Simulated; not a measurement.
## Run report: MgS, phonon calculation (part 1 of 2)

System: MgS (P6₃mc, 8 atoms in the cell).
Method: DFT PBE+D3(BJ), scalar-relativistic, plane waves, PAW, no spin polarisation.

The structure was made by a generator, so it may or may not be a known phase. Figures and captions count atoms from 1; the log counts them from 0 in places.

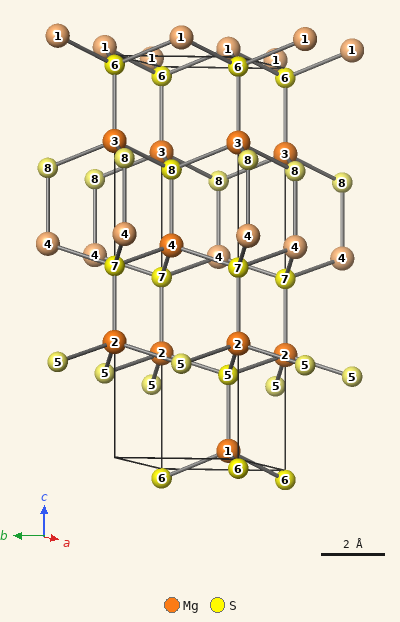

**Figure 1.** The structure (ball-and-stick view of the cell of the calculation, seen at an oblique angle; neighbours outside the cell are drawn fainter; atoms are numbered from 1 in the order of the input). An atom can appear more than once, as a periodic image. Near neighbours in the periodic cell (some may lie outside the picture): Mg has 4 S at 2.43 to 2.44 Å; S has 4 Mg at 2.43 to 2.44 Å.

Input:
```yaml
crystal:
  lattice:
    - [3.9912710906, 0.0, 0.0]
    - [-1.9956355453, 3.4565421579, 0.0]
    - [0.0, 0.0, 12.9121163819]
  atoms:
    - { symbol: Mg, position: [0.6666666667, 0.3333333333, 0.0382310461] }
    - { symbol: Mg, position: [0.0, 0.0, 0.2873433948] }
    - { symbol: Mg, position: [0.0, 0.0, 0.7873433948] }
    - { symbol: Mg, position: [0.3333333333, 0.6666666667, 0.5382310461] }
    - { symbol: S, position: [0.6666666667, 0.3333333333, 0.2268672839] }
    - { symbol: S, position: [0.0, 0.0, 0.9765223153] }
    - { symbol: S, position: [0.0, 0.0, 0.4765223153] }
    - { symbol: S, position: [0.3333333333, 0.6666666667, 0.7268672839] }
basis:
  ecutwfc: 420
kpoints:
  mp_grid: { grid: [6, 6, 2] }
hamiltonian:
  xc: pbe
  dispersion: d3bj
scf:
  occupations: { method: fixed }
output:
  eigenvalues: true
phonons:
  method: dfpt
  dielectric: true
  rigid_motions: translations
  eigenvectors: true
  qmesh: [2, 2, 1]
  temperatures: { t_max: 1000, t_step: 100 }
  qpath:
    path:
      - [[0.0, 0.0, 0.0], [0.5, 0.0, 0.0], [0.33333333, 0.33333333, 0.0], [0.0, 0.0, 0.0], [0.0, 0.0, 0.5], [0.5, 0.0, 0.5], [0.33333333, 0.33333333, 0.5], [0.0, 0.0, 0.5]]
      - [[0.5, 0.0, 0.5], [0.5, 0.0, 0.0]]
      - [[0.33333333, 0.33333333, 0.5], [0.33333333, 0.33333333, 0.0]]
    npoints: 8
```

Command:
```bash
dft run input.yaml --threads 1 --pin off --max-ram 2560MiB --backend cpu --events-out ev --progress --plain --runs-dir out
```

Output:
```
Warning: phonons: the dynamical matrix that this run interpolates holds no multipole term above the dipole-dipole one, and a site of this crystal is no centre of inversion, so its interpolated transverse optical and acoustic branches and sound speeds can stay off near Gamma, and the density of states and the thermodynamics with them. What a run solves at a wave vector of phonons.qpoints, Gamma apart, where the deck admits one, is free of this, and under fd what a larger phonons.supercell samples
Engine: dft, x86_64-unknown-linux-gnu
Pseudopotentials: kind: paw
Pseudopotential: Mg, paw, valence charge 10, recommended cutoff 420 eV (normal), Mg.paw
Pseudopotential: S, paw, valence charge 6, recommended cutoff 420 eV (normal), S.paw
Functional definition: PBE
  parameter kappa = 0.804
  parameter beta = 0.06672455060314922
  exchange = pbe_x(kappa = kappa, mu = beta*pi^2/3)
  correlation = pbe_c(beta = beta)
Crystal: 8 atoms, lattice volume = 178.136 Å³
Basis set: ecut = 420 eV, 3523 PW (Γ), exchange–correlation on 54×54×180 points (8 copies of the dense FFT grid, shifted against one another)
Bands: 40, of which v1, the nominal top of the filled ones, is band 32 counted from 1 (31 counted from 0)
Symmetry: 12 space group operations
k-points: 26 of 72 (irreducible under 2 space group operations, time reversal used)
Non-local potential: Mg, projectors of the file, l = 0: 3, l = 1: 2, l = 2: 1
Non-local potential: S, projectors of the file, l = 0: 2, l = 1: 2, l = 2: 2
PAW form: soft (Blöchl's): semilocal exchange-correlation on the pseudo side does not see the compensation charge
PAW one-centre angular grid: Mg, 110 points (default); XC on 64 Gauss nodes
PAW one-centre angular grid: S, 110 points (default); XC on 64 Gauss nodes
Initial density: superposition of atomic densities (neutral atoms: chi_scale 0, normalization atom), corrected by the library's trained network
Initial wavefunctions: pseudopotential atomic-orbital guess
Functional: x = pbe(κ = 0.804, μ = 0.2195149727645171), c = pbe(β = 0.06672455060314922)
SCF iter   1: F=—  HF=-11317.081089 eV  |F-HF|=—  |Δ(HF+E_count)|=         —  Δρ=4.17e-4  dr2=2.54e-4  ethr=1.77e-3  ⟨swp⟩=4.8  Hψ=3932  notcnv=0  defer=149
preconditioner: auto → Resta (q_TF=auto, 2.300 Å⁻¹)  ε∞=3.5  [insulator: Δε(μ)=3.552 eV  Ē_g=9.908 eV  n_scr=38 (ndim 8)  ℏωp=15.7 eV  f_vac=0.024  ε∞_Penn≈3.5]
SCF iter   2: F=—  HF=-11317.078872 eV  |F-HF|=—  |Δ(HF+E_count)|=   2.22e-3  Δρ=2.31e-4  dr2=8.69e-5  ethr=3.96e-7  ⟨swp⟩=2.7  Hψ=2225  notcnv=0  defer=156
SCF iter   3: F=—  HF=-11317.078963 eV  |F-HF|=—  |Δ(HF+E_count)|=   9.12e-5  Δρ=9.07e-5  dr2=1.50e-5  ethr=1.36e-7  ⟨swp⟩=2.0  Hψ=1675  notcnv=0  defer=156
SCF iter   4: F=—  HF=-11317.079005 eV  |F-HF|=—  |Δ(HF+E_count)|=   4.22e-5  Δρ=3.16e-5  dr2=1.66e-6  ethr=2.35e-8  ⟨swp⟩=2.4  Hψ=1603  notcnv=0  defer=146
SCF iter   5: F=—  HF=-11317.079040 eV  |F-HF|=—  |Δ(HF+E_count)|=   3.51e-5  Δρ=8.27e-6  dr2=7.66e-8  ethr=2.60e-9  ⟨swp⟩=2.0  Hψ=1798  notcnv=0  defer=86
SCF iter   6: F=—  HF=-11317.079040 eV  |F-HF|=—  |Δ(HF+E_count)|=   2.80e-8  Δρ=2.79e-6  dr2=9.09e-9  ethr=1.20e-10  ⟨swp⟩=2.0  Hψ=1798  notcnv=0  defer=86
SCF iter   7: F=—  HF=-11317.079040 eV  |F-HF|=—  |Δ(HF+E_count)|=   2.49e-9  Δρ=3.89e-7  dr2=4.02e-10  ethr=1.42e-11  ⟨swp⟩=2.0  Hψ=1798  notcnv=0  defer=86
SCF iter   8: F=-11317.079040 eV  HF=-11317.079040 eV  |F-HF|=9.09e-12  |Δ(HF+E_count)|=  1.29e-10  Δρ=7.40e-8  dr2=1.30e-11  ethr=1.00e-12  ⟨swp⟩=14.2  Hψ=7057  notcnv=0
SCF 1 converged in 8 iterations: F = -11317.079040 eV  dr2 = 1.30e-11
  greatest PAW one-centre occupation: 1.000 electrons in one spin orbital (limit 2), on the Mg atom at site 3 (counted from 0), in its partial waves of l = 0
DFPT response loops at Γ: preconditioner auto → Resta (q_TF=auto, 2.300 Å⁻¹)  ε∞=4.1 (no band partly filled); β = 1.00, the filter's whole step (`scf.mixing.beta` (0.50) is not read by the response loops at its default; to damp them type it under 1.00, their step now; it binds the ground state too); Broyden in place of MSR1
── the response to a field inside a basis, on 6×6×2 k-points: an SCF that follows is theirs, and a resumed run solves both again ──
Bands: 33, of which v1, the nominal top of the filled ones, is band 32 counted from 1 (31 counted from 0)
k-points: 12 of 72 (irreducible under 4 space group operations, time reversal used)
Initial density: handed on by an earlier stage of this run
Initial wavefunctions: pseudopotential atomic-orbital guess (no wavefunctions were taken with the density)
Eigensolver: Dense (12 Hₖ)
SCF iter   1: F=—  HF=-11316.990552 eV  |F-HF|=—  |Δ(HF+E_count)|=         —  Δρ=2.76e-4  dr2=4.07e-5  ethr=1.00e-1
preconditioner: auto → Resta (q_TF=auto, 2.300 Å⁻¹)  ε∞=4.4  [insulator: Δε(μ)=4.121 eV  Ē_g=8.585 eV  n_scr=38 (ndim 8)  ℏωp=15.7 eV  f_vac=0.027  ε∞_Penn≈4.4]
SCF iter   2: F=—  HF=-11316.990581 eV  |F-HF|=—  |Δ(HF+E_count)|=   2.95e-5  Δρ=1.51e-4  dr2=1.41e-5  ethr=6.36e-8
SCF iter   3: F=—  HF=-11316.990594 eV  |F-HF|=—  |Δ(HF+E_count)|=   1.25e-5  Δρ=1.01e-5  dr2=2.10e-7  ethr=2.20e-8
SCF iter   4: F=-11316.990594 eV  HF=-11316.990594 eV  |F-HF|=4.07e-8  |Δ(HF+E_count)|=   1.77e-7  Δρ=3.40e-6  dr2=2.50e-8  ethr=3.28e-10
SCF 1 converged in 4 iterations: F = -11316.990594 eV  dr2 = 2.50e-8
DFPT response loops at Γ: preconditioner auto → Resta (q_TF=auto, 2.300 Å⁻¹)  ε∞=3.8 (no band partly filled); β = 1.00, the filter's whole step (`scf.mixing.beta` (0.50) is not read by the response loops at its default; to damp them type it under 1.00, their step now; it binds the ground state too); Broyden in place of MSR1
WARN: field response: ε∞ stands inside a basis, on 6×6×2 points; the force constants stand on the 6×6×2 k-mesh, whose period is 13.81 times the interband length at k = (0.0000, 0.0000, 0.0000), direct gap 3.558 eV, under 14: take them and everything formed from them as unconverged, and compare with a denser kpoints.mp_grid
NSCF: frozen V_eff on 14 k-points
NSCF: frozen V_eff on 52 k-points
DFPT response loops at q = (0, -0.5, 0) (fractional): preconditioner auto → Resta (q_TF=auto, 2.300 Å⁻¹)  ε∞=4.1 (no band partly filled); β = 1.00, the filter's whole step (`scf.mixing.beta` (0.50) is not read by the response loops at its default; to damp them type it under 1.00, their step now; it binds the ground state too); Broyden in place of MSR1
SCF converged after 8 iterations
Free energy (F): -11317.079040 eV
Harris-Foulkes:  -11317.079040 eV  (|F-HF|=9.09e-12)
Internal energy: -11317.079040 eV  (E = F + TS)
E sigma→0 (E₀):  -11317.079040 eV
Fermi energy:    3.336541 eV
--- Per-component energies (eV) ---
  E_band       = -1468.783827
  E_kinetic    = 738.175914
  E_local      = -7507.307815  (includes V_loc(G=0)·N_el)
  E_nonlocal   = 494.499874
  E_hartree    = 2721.146362
  E_xc         = -509.201520
  E_vxc        = -505.486975  (∫ρ·V_xc dr)
  E_paw        = -3570.748790  (= ΣΔE_a)
  E_vpaw       = -130.957478  (= ΣTr[D̂ρ^β])
  E_aug_tail   = -0.000005  (compensation charges beyond the density's cutoff)
  E_ewald      = -3681.434247
  E_disp       = -2.208812  (pairwise vdW)
  E_smearing   = -0.000000  (= −TS)
  E_closure    = 0.000000  (closes the sum)
  Σ components = -11317.079040   (vs F -11317.079040, Δ=0.00e0)
--- Band table (eV; the first three rows and the last of 26) ---
  k-point 0: bands = ["-70.4294", "-70.4294", "-70.4287", "-70.4287", "-37.1875", "-37.1862", "-37.1860", "-37.1846", "-37.1839", "-37.1839", "-37.1839", "-37.1839", "-37.1829", "-37.1829", "-37.1828", "-37.1828", "-8.0461", "-7.7128", "-7.7060", "-7.3124", "0.1160", "1.4197", "1.4476", "2.9067", "2.9067", "3.0674", "3.0674", "3.1004", "3.1004", "3.2780", "3.2780", "3.3365", "6.8942", "8.3029", "8.3306", "8.4756", "10.8945", "10.8945", "11.0272", "11.0676"]
  k-point 1: bands = ["-70.4294", "-70.4294", "-70.4287", "-70.4287", "-37.1871", "-37.1871", "-37.1851", "-37.1851", "-37.1839", "-37.1839", "-37.1839", "-37.1839", "-37.1828", "-37.1828", "-37.1828", "-37.1828", "-7.9524", "-7.9524", "-7.4366", "-7.4366", "0.4792", "0.4792", "2.6379", "2.6379", "2.9566", "2.9566", "2.9566", "2.9566", "3.2197", "3.2197", "3.2197", "3.2197", "7.5657", "7.5657", "8.4262", "8.4262", "11.0283", "11.0283", "11.0283", "11.0283"]
  k-point 2: bands = ["-70.4294", "-70.4294", "-70.4287", "-70.4287", "-37.1873", "-37.1862", "-37.1860", "-37.1848", "-37.1844", "-37.1843", "-37.1841", "-37.1840", "-37.1833", "-37.1833", "-37.1830", "-37.1829", "-7.9057", "-7.6007", "-7.5942", "-7.2416", "0.3338", "1.2968", "1.3401", "2.1751", "2.3548", "2.6105", "2.6883", "2.6952", "2.9240", "2.9453", "3.2124", "3.2394", "7.8421", "8.8262", "8.9679", "9.2479", "10.0339", "10.3231", "10.4435", "10.8482"]
  k-point 25: bands = ["-70.4293", "-70.4293", "-70.4287", "-70.4287", "-37.1866", "-37.1866", "-37.1860", "-37.1860", "-37.1852", "-37.1852", "-37.1847", "-37.1847", "-37.1844", "-37.1844", "-37.1836", "-37.1836", "-7.3151", "-7.3151", "-7.1302", "-7.1302", "0.5154", "0.5154", "0.7212", "0.7212", "1.7726", "1.7726", "2.0604", "2.0604", "2.3058", "2.3058", "2.8197", "2.8197", "8.4059", "8.4059", "9.2502", "9.2502", "9.7449", "9.7449", "10.5297", "10.5297"]
```

The PBE+D3(BJ) phonon run behind this needed 20 min of wall time on one thread of Intel Xeon at 2.5 GHz (Skylake/Cascade Lake), with a peak memory of 1.2 GiB. The host was shared, so the time is rough. The program was a development build.
